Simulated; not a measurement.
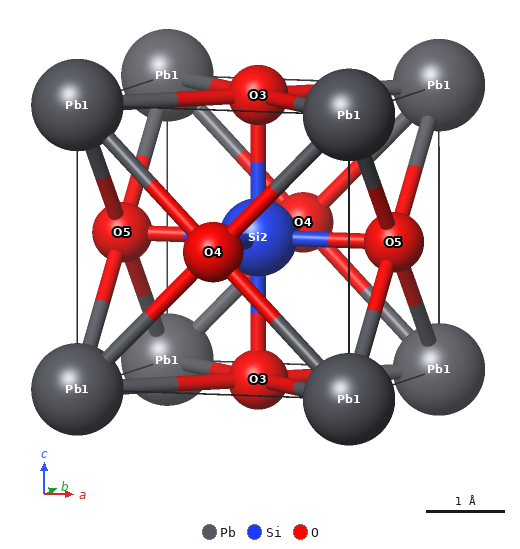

The starting point is solid SiPbO₃ (built on the cubic perovskite type) at its r2SCAN-relaxed geometry. Style: ball-and-stick. Shown: the cell of the calculation, slightly off an axis.

Method: DFT, r2SCAN, plane waves, PAW. Settings: plane-wave cutoff 500 eV; k-point mesh 8 × 8 × 8; occupations fixed; no spin polarisation.

The variant: The cell is strained by +1.0 % along [1 1 0], −1.0 % along [1 −1 0], none along the third axis (volume 0.0 %). The atoms were relaxed with r2SCAN under that strain, and this is a single point on that geometry.

> What does the calculation give for the changed structure?

The energy rises by 2.8 meV per atom. Pressure: 0.0 GPa before, 0.1 GPa after. The principal stresses (compression positive) are 4.6 GPa along [1 −1 0], −4.3 GPa along [1 1 0], none along the third axis. All forces vanish by symmetry. The band gap: 2.19 eV before, 2.18 eV after. Near-neighbour distances before and after: O–Pb 2.623 → 2.597 to 2.650 Å. The space group (tolerance 0.01 Å) goes from Pm-3m (No. 221) to Cmmm (No. 65).

Of two timed runs behind this (r2SCAN single point; inputs of 5 atoms), the shorter needed 7.9 s of wall time and the longer 22 s, on 2 threads of Arm Neoverse N1. The hosts were shared, so the times are rough. The program was a development build.
